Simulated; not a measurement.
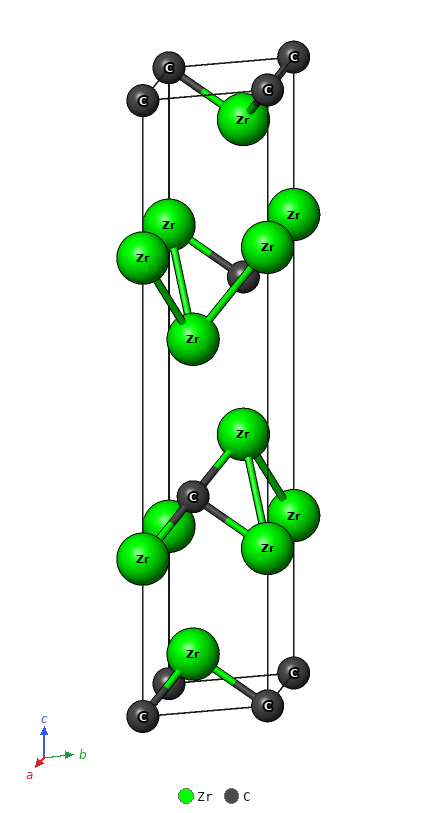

A ball-and-stick rendering, viewed slightly off an axis. The edges of the conventional unit cell are marked. Cell: a = 3.34 Å, b = 3.34 Å, c = 16.15 Å, α = 90.00°, β = 90.00°, γ = 120.00°.

The structure comes from a structure type filled with these elements by a generator (whether the compound takes this form wasn't checked). Earlier steps of the study may have refined or changed the cell and positions. A calculation with the program used it as input.

Question: Caption:

Answer: The structure is one of Zr2C. Its lattice is rhombohedral (trigonal R), its space group R-3m (No. 166). Cell content 6 Zr, 3 C; Z = 3. Within bonding distance, the neighbour counts come to Zr 6 and C 6. Some metal-metal contacts may not be counted.

Level of theory and settings: DFT PBE, scalar-relativistic, plane waves, PAW, a kinetic-energy cutoff of 420 eV, k-points about 0.12 Å⁻¹ apart, Gaussian smearing of 0.1 eV, no spin polarisation.

Question: Does it come out as a metal, or with a gap?

Answer: No gap: in this calculation bands cross the Fermi level.

Question: What charge does Bader's analysis assign to each element?

Answer: Zr +1.08 e; C -2.16 e.

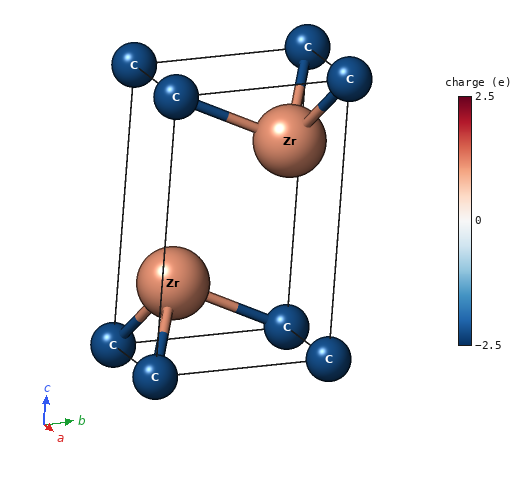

The atoms coloured by those charges. The run's cell of 3 atoms is drawn in a reduced setting, so axes and origin can differ from the first picture.

Question: Can this geometry be taken as optimised?

Answer: Yes. All forces vanish to within 0.01 eV/Å. The pressure is 0.0 GPa, close to zero.

Run time: the PBE single point behind this (3 atoms in its input) needed 1.8 min of wall time on one thread of Arm Neoverse V1, with a peak memory of 0.96 GiB. The command was `dft run input.yaml --threads 1 --pin off --max-ram 3072MiB --backend cpu --events-out ev --progress --plain --runs-dir out`. The host was shared, so the time is rough. The program was a development build.
